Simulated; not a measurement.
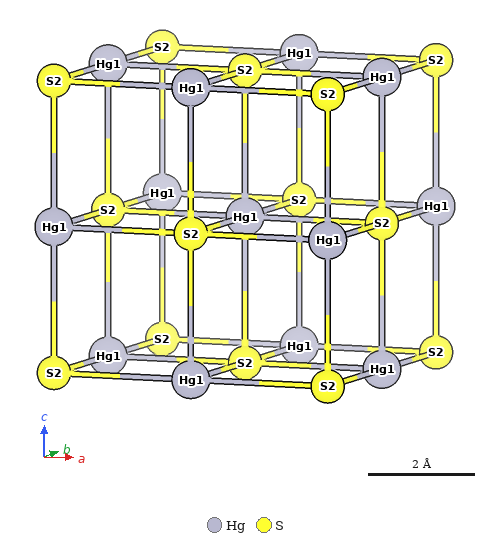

*The structure (ball-and-stick view of the cell 4 times as large as that of the calculation, set on its symmetry axes, seen slightly off an axis; atoms are numbered from 1 in the order of the input). An atom can appear more than once, as a periodic image.*

Near neighbours in the periodic cell (some may lie outside the picture): Hg has 6 S at 2.78 Å; S has 6 Hg at 2.78 Å.

**Density-of-states calculation of HgS**

HgS (2 atoms in the cell), computed with DFT PBE, spin-orbit coupling, plane waves, PAW.

The structure was built on a prototype by a generator; it need not be a known phase. Figures and captions count atoms from 1; the log counts them from 0 in places.

The program's output
```
Engine: dft, aarch64-unknown-linux-gnu
Pseudopotentials: kind: paw_fr
Pseudopotential: Hg, paw_fr, valence charge 20, recommended cutoff 420 eV (normal), Hg.paw#standard-fr
Pseudopotential: S, paw_fr, valence charge 6, recommended cutoff 420 eV (normal), S.paw#standard-fr
Functional definition: PBE
  parameter kappa = 0.804
  parameter beta = 0.06672455060314922
  exchange = pbe_x(kappa = kappa, mu = beta*pi^2/3)
  correlation = pbe_c(beta = beta)
non-collinear run that drives no moment, with spin-orbit: no starting moment large enough to seed its density (crystal.atoms[].spin), no starting occupations that ask for one, no magnetisation constraint and no magnetic field, so the semilocal B_xc is pinned to zero
Crystal: 2 atoms, lattice volume = 43.165 Å³
Basis set: ecut = 420 eV, 869 PW (Γ), exchange–correlation on 54×54×54 points (8 copies of the dense FFT grid, shifted against one another)
Bands: 34, of which v1, the nominal top of the filled ones, is band 26 counted from 1 (25 counted from 0)
Symmetry: 48 space group operations + 48 with time reversal
Magnetic group: BNS 225.117 (UNI 1619), of the structure as read, at distance tolerance 3.5e-5 Å
k-points: 47 of 1000
Projection manifold: j_resolved (fully-relativistic pseudo-atomic orbitals)
Non-local potential: Hg, projectors of the file, l = 0: 3, l = 1: 4, l = 2: 4, l = 3: 2
Non-local potential: S, projectors of the file, l = 0: 2, l = 1: 4, l = 2: 4
PAW form: soft (Blöchl's): semilocal exchange-correlation on the pseudo side does not see the compensation charge
PAW one-centre angular grid: Hg, 590 points (default); XC on 64 Gauss nodes
PAW one-centre angular grid: S, 110 points (default); XC on 64 Gauss nodes
Initial density: superposition of atomic densities (chi_scale 0.1, normalization cell, long waves kept (reshape's long-wave potential 0.00 eV rms))
Initial wavefunctions: pseudopotential atomic-orbital guess
Functional: x = pbe(κ = 0.804, μ = 0.2195149727645171), c = pbe(β = 0.06672455060314922)
SCF iter   1: F=—  HF=-14756.107375 eV  |F-HF|=—  |Δ(HF+E_count)|=         —  Δρ=2.47e-2  dr2=2.43e-1  dr2_m=0.00e0 (ungated)  ethr=3.10e-3  |M|=0.00e0 ∫|m|=0.00e0 μB  |m|>n=0.0e0 m-floor=0.0e0 τ_xc=0.0e0  β_m=0.30  ⟨swp⟩=7.4  Hψ=3827  notcnv=0  defer=14
preconditioner: auto → none  [insulator: Δε(μ)=0.057 eV  Ē_g=11.144 eV  σ=0.050 eV  W_gap=0.55  n_scr=14 (ndim 8)  ℏωp=24.0 eV  f_vac=0.000  D(μ)=1.44/eV (n_scr^D=14)  ε∞_Penn≈5.6]
SCF iter   2: F=—  HF=-14756.065433 eV  |F-HF|=—  |Δ(HF+E_count)|=   4.19e-2  Δρ=1.53e-2  dr2=4.38e-2  dr2_m=0.00e0 (ungated)  ethr=9.36e-4  |M|=0.00e0 ∫|m|=0.00e0 μB  |m|>n=0.0e0 m-floor=0.0e0 τ_xc=0.0e0  β_m=0.40  ⟨swp⟩=2.0  Hψ=1128  notcnv=0  defer=164
preconditioner: auto → Kerker (q_TF=auto, 2.507 Å⁻¹)  [metal: Δε(μ)=0.051 eV  Ē_g=11.222 eV  σ=0.050 eV  W_gap=0.49  n_scr=14 (ndim 8)  ℏωp=24.0 eV  f_vac=0.003  D(μ)=1.43/eV (n_scr^D=14)]
spin=Noncollinear: Kerker preconditioning applied to the charge; magnetization (m_x, m_y, m_z) channels mix plain (no charge-response kernel on spin).
SCF iter   3: F=—  HF=-14756.064746 eV  |F-HF|=—  |Δ(HF+E_count)|=   6.87e-4  Δρ=7.89e-3  dr2=1.17e-2  dr2_m=0.00e0 (ungated)  ethr=1.68e-4  |M|=0.00e0 ∫|m|=0.00e0 μB  |m|>n=0.0e0 m-floor=0.0e0 τ_xc=0.0e0  β_m=0.67  ⟨swp⟩=2.1  Hψ=937  notcnv=0  defer=164
SCF iter   4: F=—  HF=-14756.065893 eV  |F-HF|=—  |Δ(HF+E_count)|=   1.15e-3  Δρ=1.24e-3  dr2=6.57e-4  dr2_m=0.00e0 (ungated)  ethr=4.48e-5  |M|=0.00e0 ∫|m|=0.00e0 μB  |m|>n=0.0e0 m-floor=0.0e0 τ_xc=0.0e0  β_m=0.80  ⟨swp⟩=2.2  Hψ=1145  notcnv=0  defer=164
SCF iter   5: F=—  HF=-14756.065787 eV  |F-HF|=—  |Δ(HF+E_count)|=   1.06e-4  Δρ=2.12e-4  dr2=1.10e-5  dr2_m=0.00e0 (ungated)  ethr=2.53e-6  |M|=0.00e0 ∫|m|=0.00e0 μB  |m|>n=0.0e0 m-floor=0.0e0 τ_xc=0.0e0  β_m=0.90  ⟨swp⟩=2.0  Hψ=1143  notcnv=0  defer=164
SCF iter   6: F=—  HF=-14756.065782 eV  |F-HF|=—  |Δ(HF+E_count)|=   4.20e-6  Δρ=5.24e-5  dr2=1.18e-6  dr2_m=0.00e0 (ungated)  ethr=4.22e-8  |M|=0.00e0 ∫|m|=0.00e0 μB  |m|>n=0.0e0 m-floor=0.0e0 τ_xc=0.0e0  β_m=0.94  ⟨swp⟩=2.0  Hψ=1291  notcnv=0  defer=164
SCF iter   7: F=-14756.065783 eV  HF=-14756.065783 eV  |F-HF|=2.18e-8  |Δ(HF+E_count)|=   3.03e-7  Δρ=7.99e-6  dr2=2.61e-8  dr2_m=0.00e0 (ungated)  ethr=3.85e-10  |M|=0.00e0 ∫|m|=0.00e0 μB  |m|>n=0.0e0 m-floor=0.0e0 τ_xc=0.0e0  ⟨swp⟩=11.0  Hψ=5548  notcnv=0
SCF 1 converged in 7 iterations: F = -14756.065783 eV  dr2 = 2.61e-8
  greatest PAW one-centre occupation: 1.000 electrons in one spin orbital (limit 2), on the Hg atom at site 0 (counted from 0), in its partial waves of l = 0
```

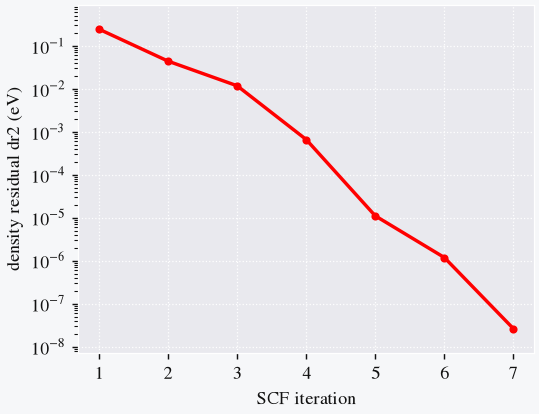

*Convergence of the self-consistent field: density residual dr2 against the SCF iteration.*

The residual falls at every step.

```
SCF converged after 7 iterations
Magnetization: |M| = 0.0000 μB,  M = (+0.0000, +0.0000, +0.0000) μB
Absolute magnetization: 0.0000 μB (∫|m|)
  site 0: m = (+0.0000, +0.0000, +0.0000) μB, |m| = 0.0000 μB  (R = 1.15 Å)
  site 1: m = (+0.0000, +0.0000, +0.0000) μB, |m| = 0.0000 μB  (R = 1.15 Å)
Free energy (F): -14756.065783 eV
Harris-Foulkes:  -14756.065783 eV  (|F-HF|=2.18e-8)
Internal energy: -14756.063983 eV  (E = F + TS)
E sigma→0 (E₀):  -14756.064883 eV
Entropy (-TS):   -0.001799 eV (-0.900 meV/atom)
Fermi energy:    10.443618 eV
--- Per-component energies (eV) ---
  E_band       = -442.133268
  E_kinetic    = 708.182683
  E_local      = -3024.545576  (includes V_loc(G=0)·N_el)
  E_nonlocal   = 87.172755
  E_hartree    = 1286.996702
  E_xc         = -316.576320
  E_vxc        = -348.548349  (∫ρ·V_xc dr)
  E_paw        = -10574.465757  (= ΣΔE_a)
  E_vpaw       = -438.396962  (= ΣTr[D̂ρ^β])
  E_aug_tail   = 0.000903  (compensation charges beyond the density's cutoff)
  E_ewald      = -2922.829373
  E_smearing   = -0.001799  (= −TS)
  E_closure    = -0.000000  (closes the sum)
  Σ components = -14756.065783   (vs F -14756.065783, Δ=0.00e0)
--- Forces (eV/Å), atoms counted from 1 ---
  atom   1  Hg     0.00000000    -0.00000000     0.00000000
  atom   2  S      0.00000000    -0.00000000     0.00000000
  max |Σ_I F_I| component: 2.12e-29 eV/Å
--- Stress (GPa, compression-positive) ---
       -0.589033      -0.000000       0.000000
        0.000000      -0.589033       0.000000
       -0.000000      -0.000000      -0.589033
  P = ⅓ Tr σ = -0.5890 GPa (-5.890 kbar)
--- Band table (eV; the first three rows and the last of 47) ---
  k-point 0: bands = ["-103.5023", "-103.5023", "-65.5925", "-65.5925", "-47.3399", "-47.3399", "-47.3399", "-47.3399", "-2.8107", "-2.8107", "3.1198", "3.1198", "3.1198", "3.1198", "4.8926", "4.8926", "4.8999", "4.8999", "4.8999", "4.8999", "8.9657", "8.9657", "9.2028", "9.2028", "9.2028", "9.2028", "9.5319", "9.5319", "19.5647", "19.5647", "19.8575", "19.8575", "19.8575", "19.8575"]
  k-point 1: bands = ["-103.5023", "-103.5023", "-65.5925", "-65.5925", "-47.3401", "-47.3401", "-47.3399", "-47.3399", "-2.7247", "-2.7247", "3.1008", "3.1008", "3.1162", "3.1162", "4.8271", "4.8271", "4.8895", "4.8895", "4.8953", "4.8953", "7.9769", "7.9769", "9.1869", "9.1869", "9.3180", "9.3180", "10.7232", "10.7232", "18.3009", "18.3009", "19.3126", "19.3126", "19.6922", "19.6922"]
  k-point 2: bands = ["-103.5023", "-103.5023", "-65.5925", "-65.5925", "-47.3406", "-47.3406", "-47.3401", "-47.3401", "-2.4834", "-2.4834", "3.0464", "3.0464", "3.0950", "3.0950", "4.6385", "4.6385", "4.8767", "4.8767", "4.8813", "4.8813", "6.8497", "6.8497", "9.5541", "9.5541", "9.6220", "9.6220", "11.9920", "11.9920", "16.8134", "16.8134", "18.0031", "18.0031", "18.6761", "18.6761"]
  k-point 46: bands = ["-103.5023", "-103.5023", "-65.5928", "-65.5928", "-47.3419", "-47.3419", "-47.3413", "-47.3413", "-1.7539", "-1.7539", "3.0332", "3.0332", "3.5427", "3.5427", "4.5574", "4.5574", "4.9541", "4.9541", "5.6095", "5.6095", "6.7704", "6.7704", "6.9400", "6.9400", "7.4110", "7.4110", "12.1366", "12.1366", "16.8668", "16.8668", "17.5333", "17.5333", "18.1645", "18.1645"]
--- Löwdin populations: 2 sites ---
  site symbol       q [e]
     0     Hg     18.9646
     1      S      6.8447
  spilling = 0.007337 (of n_electrons = 26.000000)
```

File populations.tsv
```
# site	symbol	l	j	q
# orbitals = lowdin
# n_electrons = 26.000000
# spilling = 0.007337
0	Hg	0_5S	0.5	1.995381
0	Hg	0_6S	0.5	1.033953
0	Hg	1_5P	0.5	1.999770
0	Hg	1_5P	1.5	3.999276
0	Hg	2_5D	1.5	3.983239
0	Hg	2_5D	2.5	5.952951
1	S	0_3S	0.5	1.945612
1	S	1_3P	0.5	1.630392
1	S	1_3P	1.5	3.268671
```

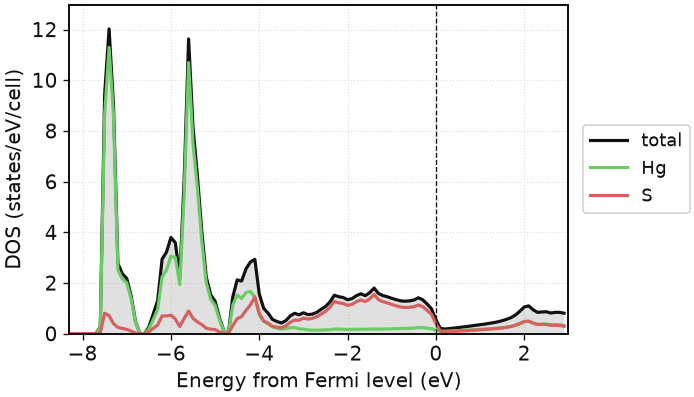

*Density of states (projected on Löwdin-orthogonalised atomic shells), with energies from the Fermi level.*

There are states at the Fermi level: a metal at this level of theory.

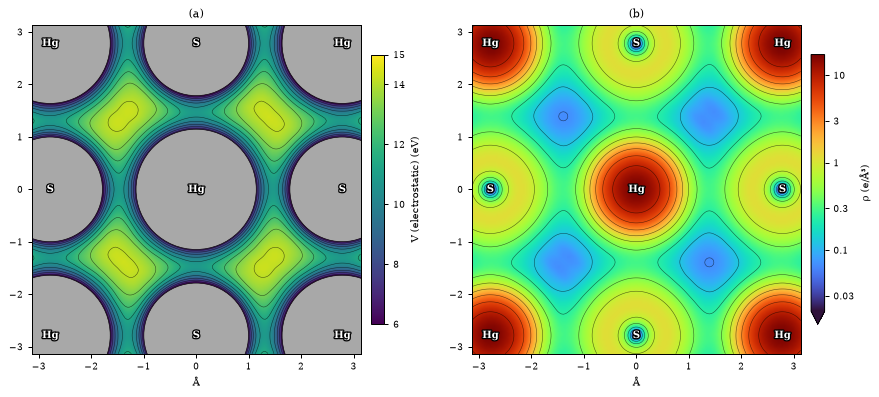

*(a) electrostatic potential (local pseudopotential plus Hartree) felt by an electron; (b) valence charge density (pseudo) on the (100) plane of the conventional cell. Grey discs, where drawn, cover atomic cores.*

The section cuts through Hg and S sites. Hg–S (2.78 Å): ρ at the midpoint is about 0.29 e/Å³. Away from the nuclei the density in this plane falls to 0.07 e/Å³ at its lowest. Outside the cores the potential energy rises away from the atoms and is highest about 2.0 Å from the nearest atoms; outside the discs it spans about 8 eV, and its zero is arbitrary. Core electrons are frozen (PAW), so the fields are smoothed inside the atomic spheres.

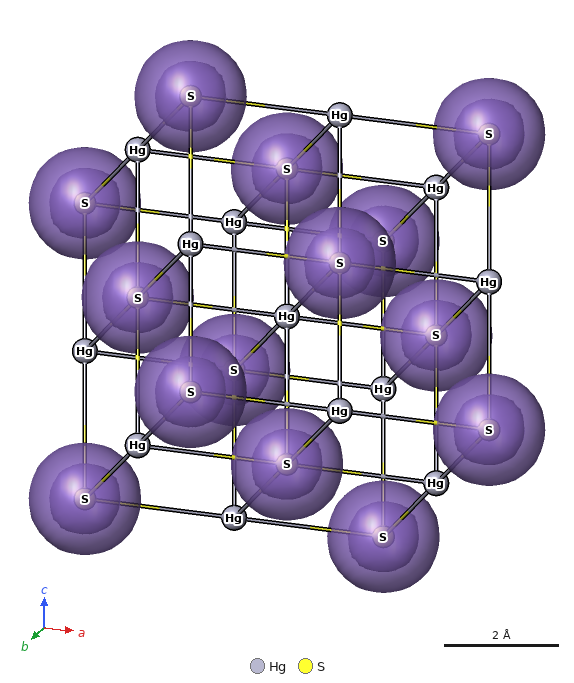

*Isosurface of the electron localisation function at 0.8 (purple), seen at an oblique angle. Only the valence region is drawn (cores and ρ < 0.01 e/Å³ removed). Sticks mark near contacts. The outline is the cell set on symmetry axes.*

Profiles from the grid: Hg–S (2.78 Å): the ELF peaks at about 0.85 in the valence shell of S, 0.8 Å from its nucleus, and drops to about 0.20 between the two atoms; a polar contact without a shared pair, in a metal.

This output came from the following input.

Input
```yaml
crystal:
  lattice:
    - [0.0, 2.7841954942, 2.7841954942]
    - [2.7841954942, 0.0, 2.7841954942]
    - [2.7841954942, 2.7841954942, 0.0]
  atoms:
    - { symbol: Hg, position: [0.5, 0.5, 0.5] }
    - { symbol: S, position: [0.0, 0.0, 0.0] }
basis:
  ecutwfc: 420
  ecutrho_ratio: 4
kpoints:
  mp_grid: { grid: [10, 10, 10] }
hamiltonian:
  xc: pbe
scf:
  occupations: { method: gaussian, width: 0.05 }
output:
  forces: true
  stress: true
  eigenvalues: true
  populations: true
  dos: { projected: true, de: 0.02 }
  write_density: true
  write_potential: true
  elf: true
  volumetric_format: npy
magnetization:
  noncollinear: true
  spin_orbit: true
```

Run as:
```bash
dft run input.yaml --threads 2 --pin off --max-ram 2662MiB --backend cpu --events-out ev --progress --plain --runs-dir out
```

Summary

- outcome: converged
- space group (tolerance 0.01 Å): Fm-3m (225)
- electrons treated: 26
- free energy: −14756.0658 eV
- Fermi energy: 10.444 eV
- gap on the k-point mesh: none (metallic)
- net moment of the cell: 0.00 μB
- integrated absolute moment: 0.00 μB
- pressure: −0.59 GPa
- largest force (length of the vector): under 0.001 eV/Å
- hardware: 2 threads of Arm Neoverse V2, 24 GiB of memory available, shared host
- wall time: 7.6 s (CPU time 15 s)
- peak memory: 0.45 GiB
